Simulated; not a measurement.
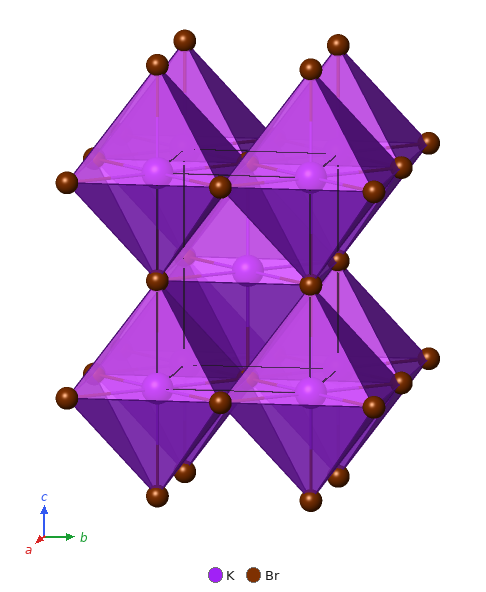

Shown here is a polyhedral view of the crystal, taken slightly off an axis. One conventional unit cell is framed, with atoms on its boundary repeated. A few atoms beyond the faces are included.

KBr, space group Immm (No. 71), a = 4.619 Å, b = 4.721 Å, c = 6.604 Å, α = 90.00°, β = 90.00°, γ = 90.00°. The structure was taken from a structure type filled with these elements by a generator (whether the compound takes this form wasn't checked). The cell was then strained or its atoms displaced on purpose. An electronic-structure calculation with the program was run on it.

This one geometry was computed with an electronic-structure code (DFT, plane waves, PAW) at three levels of theory: PBE, HSE06 and r2SCAN. It was relaxed with r2SCAN and then strained.

**How does the band gap change with the level of theory?**

PBE: a gap of 4.40 eV, direct; r2SCAN: a gap of 5.04 eV, direct; HSE06: a gap of 5.57 eV, direct.

**Collect the results in a table.**

| level | cutoff (eV) | k-mesh of the run's cell | gap (eV) | pressure (GPa) |
| --- | --- | --- | --- | --- |
| PBE | 420 | 6×6×6 | 4.40 | 0.7 |
| HSE06 | 420 | 4×4×4 | 5.57 | 0.4 |
| r2SCAN | 500 | 6×6×6 | 5.04 | 0.0 |

Gaps are taken on the k-mesh, the band path or extra points of each run.

Wall times with 2 atoms in the input: PBE single point, 1.9 s; r2SCAN single point, 4.6 s; HSE06 single point, 27 s. They ran on 4 threads (processor not recorded). Each time covers all that its run computed. The program was a development build.
